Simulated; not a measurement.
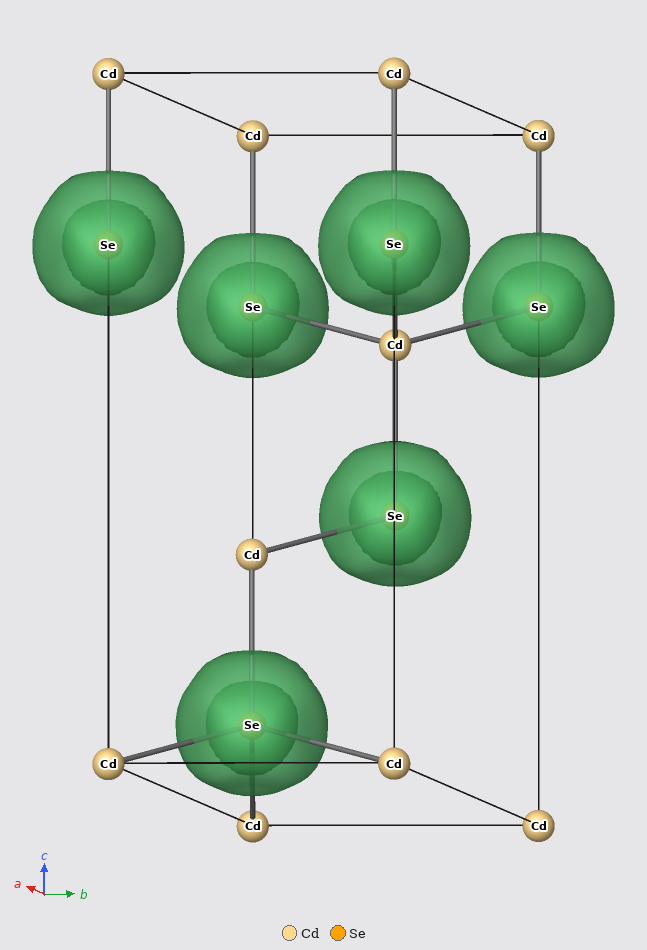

*CdSe. Isosurface of the ELF at 0.75 (green), seen at an oblique angle. Only the valence region is drawn (cores and ρ < 0.01 e/Å³ removed). Sticks mark near contacts.*

Space group R3m; started from the zincblende prototype, which need not be the ambient phase; changed on purpose from its base cell (epitaxial 111 strain -1.0%).

These are results of an electronic-structure code, DFT, r2SCAN with spin-orbit coupling, plane waves, PAW, not measurements.

Core electrons are frozen (PAW), and the valence fields are smoothed inside the atomic spheres.

Where are the electrons localised?

Answer. At this value the surface marks out three regions wrapped around Se (the valence shell of each), counted in one cell of 6 atoms. Regions shared between cells count once.

Values along some short contacts:
Cd–Se (2.65 Å): the ELF is about 0.40 at the midpoint.

Does the calculation give a band gap?

Answer. It is gapped, with a Kohn–Sham gap of 0.91 eV on the k-point mesh, an upper bound to the gap of this method.

Time and hardware: the run behind this (2 atoms in its input) took 26 s of wall time on one NVIDIA H100 GPU, with 2 threads of AMD EPYC 7R13 (Zen 3). The host was shared with other jobs. The program was a development build.
